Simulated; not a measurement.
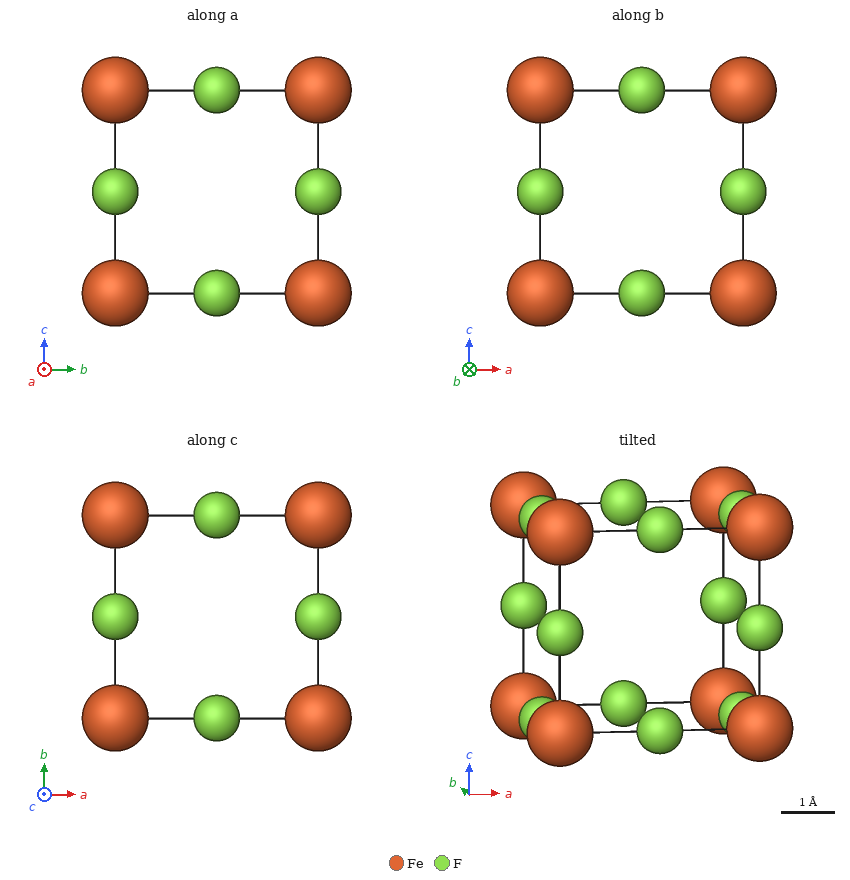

View along the a axis, along the b axis, along the c axis and slightly off an axis, drawn as a spheres-only model. One conventional unit cell is framed, with atoms on its boundary repeated.

Lattice parameters: a = 3.834 Å, b = 3.834 Å, c = 3.834 Å, α = 90.00°, β = 90.00°, γ = 90.00°. Put a along x and b in the xy plane.

### Give the structure in the form of a POSCAR file.

```
Fe F
1.0
     3.834    0.000    0.000
     0.000    3.834    0.000
     0.000    0.000    3.834
Fe F
1 3
Direct
  0.0000 0.0000 0.0000
  0.5000 0.0000 0.0000
  0.0000 0.0000 0.5000
  0.0000 0.5000 0.0000
```

Origin of the cell: a structure type filled with these elements by a generator (whether the compound takes this form wasn't checked). The cell was then strained or its atoms displaced on purpose. A calculation with the program used it as input.

Time and hardware: the PBEsol single point behind this (4 atoms in its input) needed 6.1 s (wall time) on 4 threads (processor not recorded). The program was a development build.
